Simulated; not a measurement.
# Geometry relaxation of Be

System: Be (1 atom in the cell).
Method: DFT, PBEsol, all-electron LAPW, scalar-relativistic, no spin polarisation.

It belongs to a series of runs on one base structure; here: sc relaxed under pressure, LAPW.

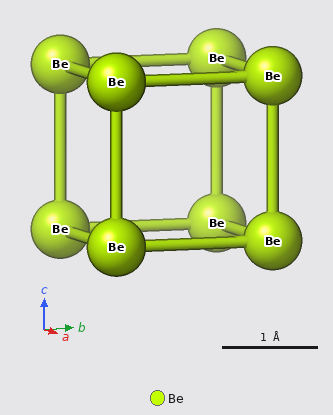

Fig. 1: The structure as given in the input (ball-and-stick view of the cell of the calculation, seen slightly off an axis). An atom can appear more than once, as a periodic image.

Key numbers:

- outcome: converged
- space group (tolerance 0.01 Å): Pm-3m (221)
- electrons in bands: 4
- free energy: −397.1523 eV
- Fermi energy: 13.830 eV
- pressure: 140.00 GPa
- final volume: 5.33 Å³
- largest force (length of the vector) at the end: under 0.001 eV/Å
- final cell: a = 1.747 Å, b = 1.747 Å, c = 1.747 Å, α = 90.00°, β = 90.00°, γ = 90.00°
- hardware: 1 thread of Arm Neoverse V2, 112 GiB of memory available, shared host
- wall time: 15 s
- peak memory: 0.28 GiB

The cell was relaxed to the target pressure of the input; what is minimised is then the enthalpy E + pV.

The input:
```yaml
crystal:
  lattice:
    - [1.7473735114, 0.0, 0.0]
    - [0.0, 1.7473735114, 0.0]
    - [0.0, 0.0, 1.7473735114]
  atoms:
    - { symbol: Be, position: [0.0, 0.0, 0.0] }
kpoints:
  mp_grid: { grid: [22, 22, 22] }
scf:
  occupations: { method: fermi_dirac, width: 0.05 }
hamiltonian:
  xc: pbesol
  pseudopotentials: { kind: all_electron, lapw: { basis_error: 0.0005 } }
output:
  forces: true
  stress: true
  eigenvalues: true
relax:
  f_tol: 0.005
  max_steps: 12
  cell: { p_target: 140.0, stress_tol: 0.07 }
```

Launched with:
```bash
dft run input.yaml --threads 1 --pin off --max-ram 3584MiB --backend cpu --events-out ev --progress --plain --runs-dir out
```

Output:
```
The last accepted step is kept in [file] (removed where the run ends without a failure and the disk answers)
LAPW: plane waves up to 9.484 Å⁻¹, error target 5.0e-4 eV per atom; small_component_spin mean_spin; Be in spheres of 0.847 Å, 4 of its electrons in bands, Dirac shells [] (how accurate: hamiltonian.pseudopotentials.lapw.basis_error, Limitations)
Engine: dft, aarch64-unknown-linux-gnu
Pseudopotentials: kind: all_electron
Pseudopotential: Be, LAPW, valence charge 4, lapw/all_electron/scalar/gaussian/Be, Koelling and Harmon's equation, gaussian nucleus
Functional definition: PBEsol
  exchange = pbesol_x
  correlation = pbesol_c
Crystal: 1 atoms, lattice volume = 5.335 Å³
Basis set: ecut = 342.68750886130226 eV, 81 PW (Γ), exchange–correlation at level 2
Bands: 6, of which v1, the nominal top of the filled ones, is band 2 counted from 1 (1 counted from 0)
Symmetry: 48 space group operations
Space group: Pm-3m (ITA 221), of the structure as read, at distance tolerance 1.7e-5 Å
k-points: 364 of 10648
Non-local potential: Be, projectors of the file, none
Initial density: superposition of atomic densities (chi_scale 0.1, normalization cell)
Initial wavefunctions: plane waves of lowest kinetic energy (no species holds an atomic orbital)
Functional: x = pbesol(κ = 0.804, μ = 0.12345679012345678), c = pbesol(β = 0.046)
iter 1 solved again at ethr=6.05e-5 eV; its pass at ethr=1.00e-1 eV (dr2=2.42e-3 eV) is discarded
SCF iter   1: F=—  HF=-397.162582 eV  |F-HF|=—  |Δ(HF+E_count)|=         —  Δρ=8.79e-3  dr2=2.41e-3  ethr=6.05e-5  ⟨swp⟩=3.2  Hψ=17947  notcnv=0
preconditioner: auto → none  [metal: Δε(μ)=0.029 eV  Ē_g=24.214 eV  σ=0.050 eV  W_gap=0.15  n_scr=0 (ndim 8)  ℏωp=22.7 eV  f_vac=0.000  D(μ)=0.40/eV (n_scr^D=6)]
SCF iter   2: F=—  HF=-397.158129 eV  |F-HF|=—  |Δ(HF+E_count)|=   4.45e-3  Δρ=4.52e-3  dr2=6.45e-4  ethr=6.03e-5  ⟨swp⟩=2.0  Hψ=4839  notcnv=0  defer=1
iter 3 solved again at ethr=8.12e-8 eV; its pass at ethr=1.61e-5 eV (dr2=3.25e-6 eV) is discarded
SCF iter   3: F=—  HF=-397.157199 eV  |F-HF|=—  |Δ(HF+E_count)|=   9.30e-4  Δρ=3.15e-4  dr2=3.25e-6  ethr=8.12e-8  ⟨swp⟩=2.0  Hψ=9186  notcnv=0
SCF iter   4: F=-397.157199 eV  HF=-397.157199 eV  |F-HF|=4.25e-10  |Δ(HF+E_count)|=   4.64e-7  Δρ=3.36e-6  dr2=3.03e-10  ethr=8.12e-8  ⟨swp⟩=2.0  Hψ=4768  notcnv=0
SCF 1 converged in 4 iterations: F = -397.157199 eV  dr2 = 3.03e-10
relax step   1: F+E_penalty+E_count = -397.15719853 eV  Δ(F+E_penalty+E_count) = +0.000e0 eV  max|allowed force component| = 0.000e0 eV/Å  Δτ_max = 0.0000 Å  P = +139.543 GPa  Ω = 5.335 Å³  (4 SCF iters, accepted)
Crystal: 1 atoms, lattice volume = 5.332 Å³
Basis set: ecut = 342.8203355954139 eV, 81 PW (Γ), exchange–correlation at level 2
Initial density: handed on by an earlier stage of this run
Initial wavefunctions: those handed on with the density
iter 1 solved again at ethr=1.38e-10 eV; its pass at ethr=1.00e-1 eV (dr2=5.54e-9 eV) is discarded
SCF iter   1: F=—  HF=-397.154496 eV  |F-HF|=—  |Δ(HF+E_count)|=         —  Δρ=6.67e-6  dr2=9.01e-10  ethr=1.38e-10  ⟨swp⟩=5.6  Hψ=15215  notcnv=0
preconditioner: auto → none  [metal: Δε(μ)=0.034 eV  Ē_g=24.217 eV  σ=0.050 eV  W_gap=0.17  n_scr=0 (ndim 8)  ℏωp=22.7 eV  f_vac=0.000  D(μ)=0.39/eV (n_scr^D=6)]
SCF iter   2: F=-397.154496 eV  HF=-397.154496 eV  |F-HF|=7.21e-10  |Δ(HF+E_count)|=   7.82e-9  Δρ=2.86e-6  dr2=1.37e-10  ethr=2.25e-11  ⟨swp⟩=2.0  Hψ=4771  notcnv=0
SCF 2 converged in 2 iterations: F = -397.154496 eV  dr2 = 1.37e-10
relax step   2: F+E_penalty+E_count = -397.15449573 eV  Δ(F+E_penalty+E_count) = +2.703e-3 eV  max|allowed force component| = 0.000e0 eV/Å  Δτ_max = 0.0000 Å  P = +139.795 GPa  Ω = 5.332 Å³  (2 SCF iters, accepted)
Crystal: 1 atoms, lattice volume = 5.330 Å³
Basis set: ecut = 342.92834671224045 eV, 81 PW (Γ), exchange–correlation at level 2
iter 1 solved again at ethr=1.50e-10 eV; its pass at ethr=1.00e-1 eV (dr2=6.01e-9 eV) is discarded
SCF iter   1: F=—  HF=-397.152296 eV  |F-HF|=—  |Δ(HF+E_count)|=         —  Δρ=8.58e-6  dr2=1.78e-9  ethr=1.50e-10  ⟨swp⟩=5.3  Hψ=14973  notcnv=0
preconditioner: auto → none  [metal: Δε(μ)=0.033 eV  Ē_g=24.225 eV  σ=0.050 eV  W_gap=0.16  n_scr=0 (ndim 8)  ℏωp=22.7 eV  f_vac=0.000  D(μ)=0.39/eV (n_scr^D=6)]
SCF iter   2: F=-397.152296 eV  HF=-397.152296 eV  |F-HF|=1.22e-9  |Δ(HF+E_count)|=   9.72e-9  Δρ=3.56e-6  dr2=2.64e-10  ethr=4.46e-11  ⟨swp⟩=2.0  Hψ=4768  notcnv=0
SCF 3 converged in 2 iterations: F = -397.152296 eV  dr2 = 2.64e-10
relax step   3: F+E_penalty+E_count = -397.15229622 eV  Δ(F+E_penalty+E_count) = +2.200e-3 eV  max|allowed force component| = 0.000e0 eV/Å  Δτ_max = 0.0000 Å  P = +140.000 GPa  Ω = 5.330 Å³  (2 SCF iters, accepted)
iter 1 solved again at ethr=6.62e-12 eV; its pass at ethr=1.00e-1 eV (dr2=2.65e-10 eV) is discarded
SCF iter   1: F=—  HF=-397.152296 eV  |F-HF|=—  |Δ(HF+E_count)|=         —  Δρ=3.57e-6  dr2=2.65e-10  ethr=6.62e-12  ⟨swp⟩=3.0  Hψ=12536  notcnv=0
SCF iter   2: F=-397.152296 eV  HF=-397.152296 eV  |F-HF|=1.89e-10  |Δ(HF+E_count)|=   5.32e-9  Δρ=1.52e-6  dr2=3.93e-11  ethr=6.62e-12  ⟨swp⟩=2.0  Hψ=4772  notcnv=0
SCF 4 converged in 2 iterations: F = -397.152296 eV  dr2 = 3.93e-11
relax step   4: F+E_penalty+E_count = -397.15229622 eV  Δ(F+E_penalty+E_count) = -6.101e-9 eV  max|allowed force component| = 0.000e0 eV/Å  Δτ_max = 0.0000 Å  P = +140.000 GPa  Ω = 5.330 Å³  stress off target by 3.04e-4 GPa  SCF on the basis re-selected at this cell (its energy is not comparable with the rows above)  (2 SCF iters)
```

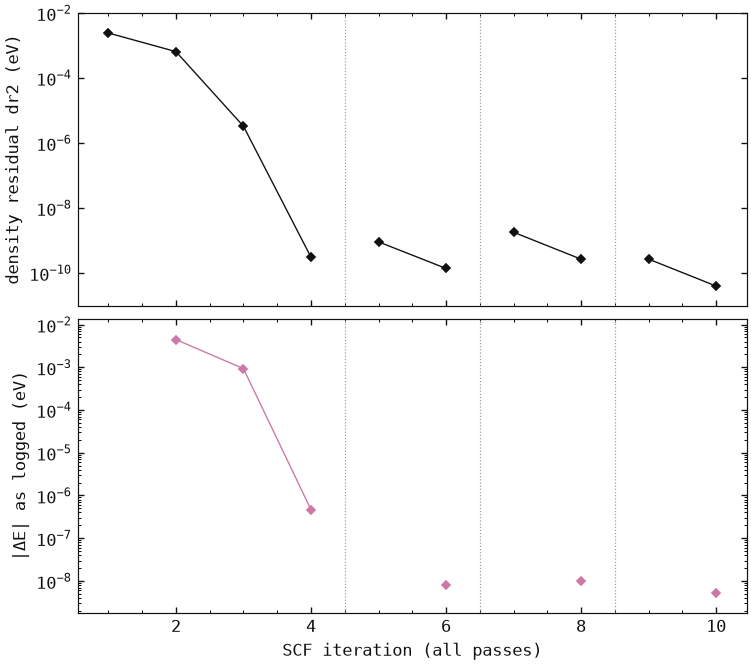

Fig. 2: Convergence of the self-consistent field: density residual dr2 and size of the energy change against the SCF iteration. The dotted lines part the SCF passes of the relaxation: geometry steps, rejected trials and re-solves on a re-selected basis. The passes take 4, 2, 2 and 2 iterations.

```
basis re-selected at this cell: Δ(F+E_penalty+E_count) = -6.101e-9 eV, ΔP = +0.000 GPa vs the last step (what re-selecting the basis moved, after the strain that the cell walked since its last selection, with what the two solves' SCF thresholds leave and, on support functions, any second-order correction that the steps lacked; it is no measure of the basis error at this ecutwfc). This SCF's stress stands 3.04e-4 GPa from its target on what of the cell is left free (relax.cell.stress_tol is 7.00e-2 GPa) and its largest allowed force component is 0.00e0 eV/Å (relax.f_tol is 5.00e-3 eV/Å): within both
SCF converged after 2 iterations
Free energy (F): -397.152296 eV
Harris-Foulkes:  -397.152296 eV  (|F-HF|=1.89e-10)
Internal energy: -397.149004 eV  (E = F + TS)
E sigma→0 (E₀):  -397.150650 eV
Entropy (-TS):   -0.003292 eV (-3.292 meV/atom)
Fermi energy:    13.829836 eV
--- Per-component energies (eV) ---
  E_band       = -157.100659
  E_kinetic    = 408.141716
  E_xc         = -79.411211
  E_electrostatic = -725.879509  (all electrons and nuclei)
  E_smearing   = -0.003292  (= −TS)
  E_closure    = 0.000000  (closes the sum)
  E_atoms      = -395.522351  (free atoms, spherical and without spin; not in F)
  Σ components = -397.152296   (vs F -397.152296, Δ=0.00e0)
  Basis errors (estimates in eV, not in F): energy 2.5e-4 per atom: plane waves 2.5e-4 (1.4e-4 summed), levels above the bands 4.0e-158, relativity 4.4e-9, radial functions 6.8e-6, core shells 0.0e0; eigenvalues (radial functions only) 8.2e-6; not estimated: angular momenta, meshes, grids; target (lapw.basis_error) 5.0e-4; muffin-tin radii Be 0.847 Å
--- Forces (eV/Å), atoms counted from 1 ---
  atom   1  Be    -0.00000000    -0.00000000    -0.00000000
  max |Σ_I F_I| component: 1.16e-33 eV/Å
--- Stress (GPa, compression-positive) ---
      140.000304       0.000000       0.000000
        0.000000     140.000304      -0.000000
        0.000000      -0.000000     140.000304
  P = ⅓ Tr σ = 140.0003 GPa (1400.003 kbar)
--- Band table (eV; the first three rows and the last of 364) ---
  k-point 0: bands = ["-85.9533", "-0.3405", "34.7702", "34.7702", "34.7702", "41.4352"]
  k-point 1: bands = ["-85.9507", "-0.2785", "33.3065", "34.8564", "34.8564", "41.5338"]
  k-point 2: bands = ["-85.9428", "-0.0930", "30.5878", "35.1137", "35.1137", "41.8292"]
  k-point 363: bands = ["-85.5896", "21.7745", "21.7745", "21.7745", "31.6664", "31.6664"]
--- Relaxed structure (3 steps of the walk, 3 accepted, 1 SCFs on fresh bases) ---
  F+E_penalty+E_count = -397.15229622 eV   max|allowed force component| = 0.000e0 eV/Å   (the final SCF, on the basis selected at the relaxed cell)
  cell:  # Å, volume = 5.3297 Å³
    - [1.746759815275263, -1.1555579666323415e-33, 5.135813185032629e-34]
    - [-1.1555579666323415e-33, 1.746759815275263, -6.419766481290786e-35]
    - [5.135813185032629e-34, -6.419766481290786e-35, 1.746759815275263]
  atoms:
    - { symbol: Be, position: [0.0, 0.0, 0.0] }
```

Trajectory as extended XYZ (Å, eV, eV/Å), 4 frames, from step=1 to step=4:
```
1
Lattice="1.7474 0.0000 0.0000 0.0000 1.7474 0.0000 0.0000 0.0000 1.7474" Properties=species:S:1:pos:R:3:forces:R:3 step=1 energy=-397.15720 pressure_GPa=139.54
Be    0.0000    0.0000    0.0000    0.0000   0.0000   0.0000
1
Lattice="1.7470 0.0000 0.0000 0.0000 1.7470 0.0000 0.0000 0.0000 1.7470" Properties=species:S:1:pos:R:3:forces:R:3 step=2 energy=-397.15450 pressure_GPa=139.79
Be    0.0000    0.0000    0.0000    0.0000   0.0000   0.0000
1
Lattice="1.7468 0.0000 0.0000 0.0000 1.7468 0.0000 0.0000 0.0000 1.7468" Properties=species:S:1:pos:R:3:forces:R:3 step=3 energy=-397.15230 pressure_GPa=140.00
Be    0.0000    0.0000    0.0000    0.0000   0.0000   0.0000
1
Lattice="1.7468 0.0000 0.0000 0.0000 1.7468 0.0000 0.0000 0.0000 1.7468" Properties=species:S:1:pos:R:3:forces:R:3 step=4 energy=-397.15230 pressure_GPa=140.00
Be    0.0000    0.0000    0.0000    0.0000   0.0000   0.0000
```
